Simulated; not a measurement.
# A series of single points on Ti

System: Ti (P6₃/mmc, 2 atoms in the cell).
Method: DFT, BLYP, plane waves (420 eV) with PAW, scalar-relativistic, no spin polarisation.

The 5 runs differ only in the geometry, by an even scaling of the cell at fixed fractional positions.

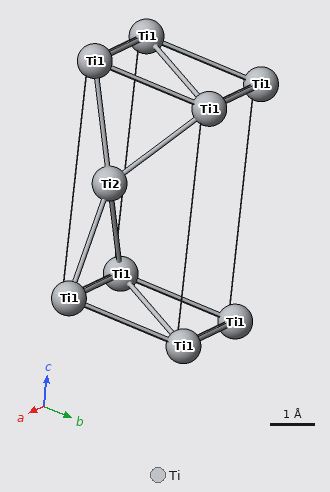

Figure 1. The structure of run 3 (ball-and-stick view of the cell of the calculation, seen slightly off an axis; atoms are numbered from 1 in the order of the input).

## Input of run 3
```yaml
crystal:
  lattice:
    - [-1.9934980036, 1.6349768922, 1.4593661329]
    - [1.6349768922, -1.9934980036, 1.4593661329]
    - [3.624168432, 3.624168432, -2.115998205]
  atoms:
    - { symbol: Ti, position: [0.9583483055, 0.0416516945, 1.0] }
    - { symbol: Ti, position: [0.7916516945, 0.2083483055, 0.5] }
hamiltonian:
  xc: blyp
  pseudopotentials:
    kind: paw
    paw:
      Ti: "pseudopotentials/Ti.paw"
basis:
  ecutwfc: 420
  fft_grid_basis: typed
kpoints:
  mp_grid: { grid: [16, 16, 8], shift: [0, 0, 0] }
magnetization:
  spin_polarized: false
scf:
  occupations: { method: fermi_dirac, width: 0.1 }
  lower_state_search: "off"
output:
  stress: true
  write_density: true
  write_potential: true
  elf: true
  volumetric_format: npy
```

Run 4 differs from it as follows:
```diff
-    - [-1.9934980036, 1.6349768922, 1.4593661329]
-    - [1.6349768922, -1.9934980036, 1.4593661329]
-    - [3.624168432, 3.624168432, -2.115998205]
+    - [-2.0197312488, 1.6564922134, 1.4785705212]
+    - [1.6564922134, -2.0197312488, 1.4785705212]
+    - [3.6718603279, 3.6718603279, -2.1438434799]
```

## Results, with one run withheld

```csv
run,volume per atom (Å³),"free energy per atom, from the lowest run given (meV)",pressure (GPa)
1,16.389,42.33,10.16
2,17.102,9.90,4.60
3,17.815,0.00,0.00
4,18.527,?,?
5,19.952,69.81,−9.55
```

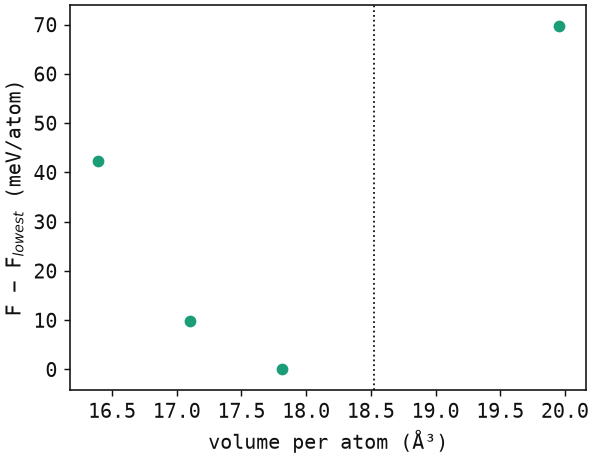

Figure 2. Free energy per atom of the runs given; the dotted line marks run 4.

Estimate the energy of run 4 from the others.

A quadratic polynomial in V^(−2/3) (the Birch–Murnaghan form), fitted to the 4 runs given, misses them by at most 0.09 meV per atom. With x = V^(−2/3) − 0.14704 Å⁻², it reads F = 0.15957 + 477.2 x + 6.0806e+05 x² (meV per atom). At run 4 it gives 8.96 meV per atom, and the run itself gives 8.75. The slope of the fit gives a pressure −dF/dV of −3.83 GPa there, and the run prints −3.81 GPa. The fit has its minimum at 17.807 Å³ per atom, where V d²F/dV² gives 105 GPa. Cell shape and fractional positions are held, so this is the stiffness under even scaling; the relaxed bulk modulus wasn't computed.

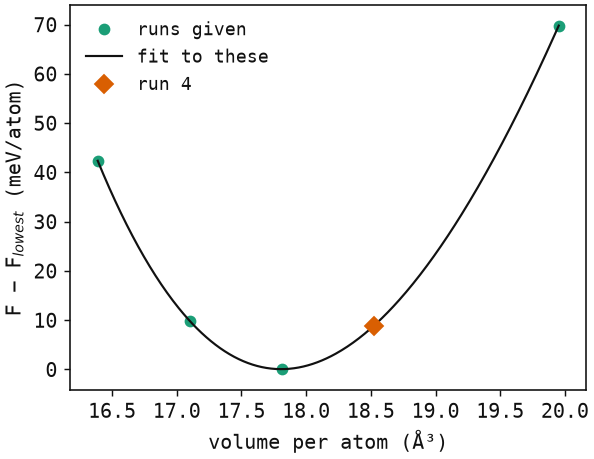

Figure 3. The fit and the withheld run.

## Output, shortened to warnings, some set-up lines, iterations and results (run 4)
```
Basis set: ecut = 420 eV, 711 PW (Γ), exchange–correlation on 48×48×80 points (8 copies of the dense FFT grid, shifted against one another)
Symmetry: 4 space group operations
k-points: 554 of 2048
Initial density: superposition of atomic densities (neutral atoms: chi_scale 0, normalization atom), corrected by the library's trained network
[...]
SCF iter   1: F=—  HF=-5011.825424 eV  |F-HF|=—  |Δ(HF+E_count)|=         —  Δρ=1.24e-2  dr2=6.20e-2  ethr=1.77e-3  ⟨swp⟩=4.5  Hψ=82575  notcnv=0
SCF iter   2: F=—  HF=-5011.814258 eV  |F-HF|=—  |Δ(HF+E_count)|=   1.12e-2  Δρ=7.00e-3  dr2=2.10e-2  ethr=2.58e-4  ⟨swp⟩=2.0  Hψ=18639  notcnv=0  defer=16
SCF iter   3: F=—  HF=-5011.810271 eV  |F-HF|=—  |Δ(HF+E_count)|=   3.99e-3  Δρ=7.02e-4  dr2=1.83e-4  ethr=8.76e-5  ⟨swp⟩=2.3  Hψ=18335  notcnv=0  defer=16
SCF iter   4: F=—  HF=-5011.810335 eV  |F-HF|=—  |Δ(HF+E_count)|=   6.38e-5  Δρ=1.05e-4  dr2=1.72e-6  ethr=7.61e-7  ⟨swp⟩=2.3  Hψ=16337  notcnv=0  defer=16
SCF iter   5: F=—  HF=-5011.810338 eV  |F-HF|=—  |Δ(HF+E_count)|=   3.32e-6  Δρ=2.78e-5  dr2=1.33e-7  ethr=7.15e-9  ⟨swp⟩=2.7  Hψ=19681  notcnv=0  defer=16
SCF iter   6: F=-5011.810338 eV  HF=-5011.810338 eV  |F-HF|=5.96e-9  |Δ(HF+E_count)|=   2.57e-7  Δρ=5.50e-6  dr2=9.72e-9  ethr=4.17e-10  ⟨swp⟩=8.5  Hψ=60114  notcnv=0
SCF 1 converged in 6 iterations: F = -5011.810338 eV  dr2 = 9.72e-9
SCF converged after 6 iterations
Free energy (F): -5011.810338 eV
Harris-Foulkes:  -5011.810338 eV  (|F-HF|=5.96e-9)
Internal energy: -5011.724747 eV  (E = F + TS)
E sigma→0 (E₀):  -5011.767543 eV
Entropy (-TS):   -0.085591 eV (-42.796 meV/atom)
Fermi energy:    12.809762 eV
--- Per-component energies (eV) ---
  E_band       = -328.267067
  E_kinetic    = 542.766420
  E_local      = -1703.320486  (includes V_loc(G=0)·N_el)
  E_nonlocal   = 16.833380
  E_hartree    = 696.748961
  E_xc         = -190.076446
  E_vxc        = -237.682439  (∫ρ·V_xc dr)
  E_paw        = -2111.793216  (= ΣΔE_a)
  E_vpaw       = -340.357134  (= ΣTr[D̂ρ^β])
  E_aug_tail   = 0.000233  (compensation charges beyond the density's cutoff)
  E_ewald      = -2262.917461
  E_core_change = 0.033868  (= ΣΔE_core)
  E_smearing   = -0.085591  (= −TS)
  E_closure    = 0.000000  (closes the sum)
  Σ components = -5011.810338   (vs F -5011.810338, Δ=0.00e0)
--- Stress (GPa, compression-positive) ---
       -3.826036      -0.051855      -0.015096
       -0.051855      -3.826036      -0.015096
       -0.015096      -0.015096      -3.777574
  P = ⅓ Tr σ = -3.8099 GPa (-38.099 kbar)
```

Cost: 5 timed runs behind this (BLYP equation of state; inputs of 2 atoms) took 11 to 14 s of wall time each (median 13 s), on 2 threads (processor not recorded). The program was a development build.
